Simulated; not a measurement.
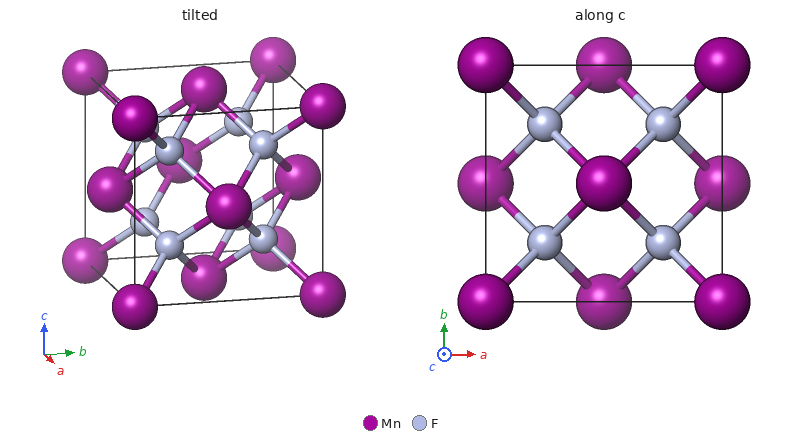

Drawn in the ball-and-stick manner and seen slightly off an axis and along the c axis. The edges of the conventional unit cell are marked. Cell: a = 4.88 Å, b = 4.88 Å, c = 4.88 Å, α = 90.00°, β = 90.00°, γ = 90.00°.

The picture shows a generated cell, made by putting these elements into a known structure type (the compound may or may not exist in this form); the geometry isn't optimised. It went into a calculation with the program.

> Explain the picture.

The formula is MnF₂. Its lattice is face-centred cubic, its space group Fm-3m (No. 225). The arrangement is known as fluorite (CaF₂ type). In the cell are 4 Mn, 8 F, which makes 4 formula units. The Mn atoms are each bonded to eight F in a cubic arrangement at about 2.1 Å. F is linked to four Mn in a tetrahedral arrangement at about 2.1 Å. The bonds build a three-dimensional framework.

The numbers come from DFT, PAW plane waves, r2SCAN+U, using plane waves up to 500 eV, k-points about 0.37 Å⁻¹ apart, Fermi-Dirac smearing of 0.1 eV, U_eff = 1.28 eV on Mn d, collinear spins.

> Which atoms carry magnetic moments in this run, and how do they order?

The state reached is antiferromagnetic. Sizes: Mn 4.3 μB; net moment 0.0 μB in the run's cell of 6 atoms.

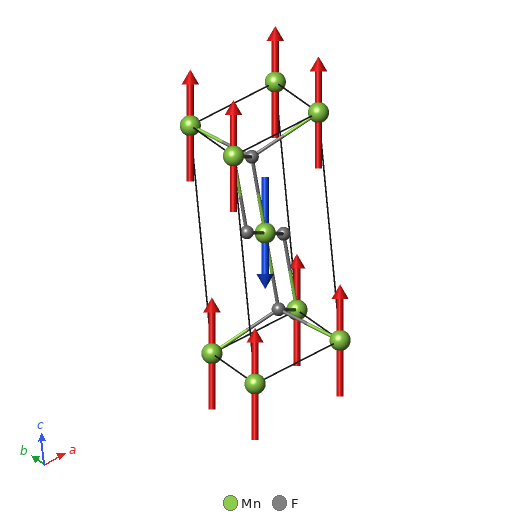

Site moments above 0.25 μB as arrows, small induced ones on non-metal atoms left out (red along the largest or up, blue against, purple across). The run's cell of 6 atoms is drawn in a reduced setting, so axes and origin can differ from the first picture.

> What does the calculation say: metal or gapped?

An insulator at this level, with a gap of 3.98 eV on the k-mesh.

> Predict the Bader charges.

Mn +1.66 e; F -0.83 e.

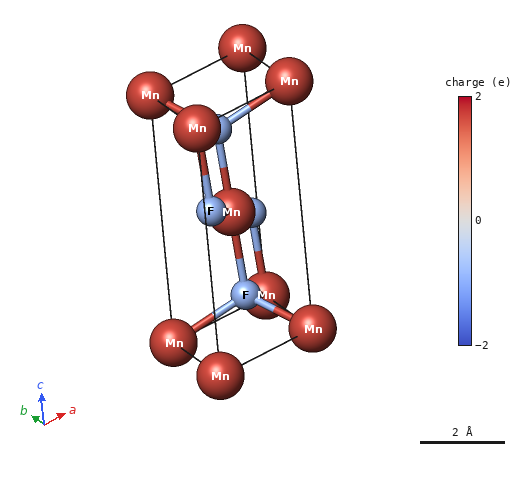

The atoms coloured by those charges. The run's cell of 6 atoms is drawn in a reduced setting, so axes and origin can differ from the first picture.

> Is this the optimised geometry for these settings?

No. The largest force is 0.06 eV/Å, on F. The pressure is 29.2 GPa, so the cell would expand.

Time and hardware: the run behind this (6 atoms in its input) took 72 s (wall time) on one thread (processor not recorded). The program was a development build.
